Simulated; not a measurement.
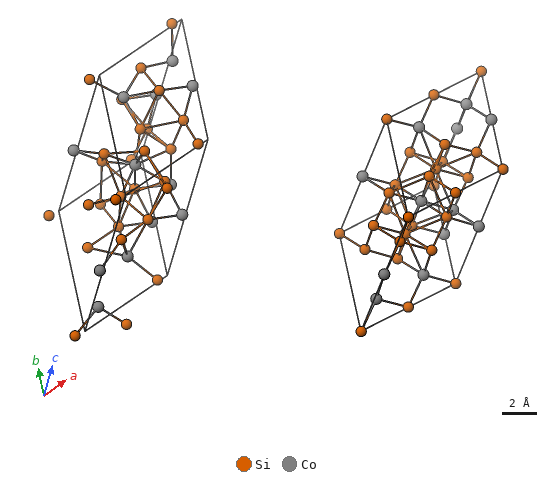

Two geometries of crystalline CoSi₂ (a generated structure, set up in P1) (coarse preliminary run), drawn at one scale. One is the start of a relaxation, the other its converged end. Style: ball-and-stick. Shown: the cell of the calculation, reduced to other axes, from a free direction. Lengths and directions refer to the drawn axes.

Computed with DFT PBE, scalar-relativistic, plane waves, PAW. Settings: plane-wave cutoff 420 eV; k-point mesh 2 × 2 × 2; occupations gaussian; smearing width 0.1 eV; mesh shifted by (0.5, 0.5, 0.5); collinear spin; cell and atoms relaxed; force threshold 0.04 eV/Å; at most 50 steps.

**Which one is relaxed?**

The left one is the relaxed one. Case: Co and Si exchanged on 5 pairs of sites drawn at random in a supercell of the crystal. Over 22 accepted moves (26 points after the start) the energy falls by 6.716 eV per cell of the calculation. The largest force component goes from 1.7 to 0.024 eV/Å. Pressure: 10.86 GPa at the start and −0.02 GPa at the end. The line search rejected the trial steps at points 11, 19 of the run, counted from 0. The SCF was repeated twice at an unchanged geometry on a basis and grid sized afresh for the cell, which shifted the energy by 0.396 eV per cell of the calculation at most. A Si atom moves most relative to the cell: 1.28 Å along [0 −1 −1]. Largest moves by element: Si 1.28 Å, Co 0.87 Å. The volume changes by +4.4 %, with a 7.580 → 7.037 Å (−7.2 %), b = c 7.580 → 8.637 Å (+13.9 %), α 60.0° → 50.3°, β 60.0° → 56.8°, γ 60.0° → 56.8°. Near-neighbour distances that change, for instance: Co–Si 2.306 → 4.124 Å, Si–Si 2.302 → 4.011 Å, Si–Si 2.325 → 4.011 Å, Co–Si 2.621 → 4.090 Å. Near contacts open, among them: Co–Si (2.31 → 4.12 Å), Si–Si (2.25 → 3.16 Å). Bond angles that change, for instance: Si–Si–Si 177.9° → 102.3°, Si–Si–Si 176.8° → 102.3°, Co–Si–Co 178.9° → 111.9°. The space group (tolerance 0.01 Å) goes from P1 (No. 1) to Cm (No. 8). The program noted that the starting moments weren't kept. The run may lie on a higher electronic state than the lowest, so the end point isn't shown to be the ground-state structure.

Timing: the PBE cell relaxation behind this (24 atoms in its input) took 10 min of wall time on 4 threads of Intel Xeon 6975P-C (Granite Rapids), with a peak memory of 1.8 GiB. Launch command: `dft run input.yaml --threads 4 --pin off --max-ram 9216MiB --backend cpu --events-out ev --progress --plain --runs-dir out`. The host was shared, and the program was a development build.
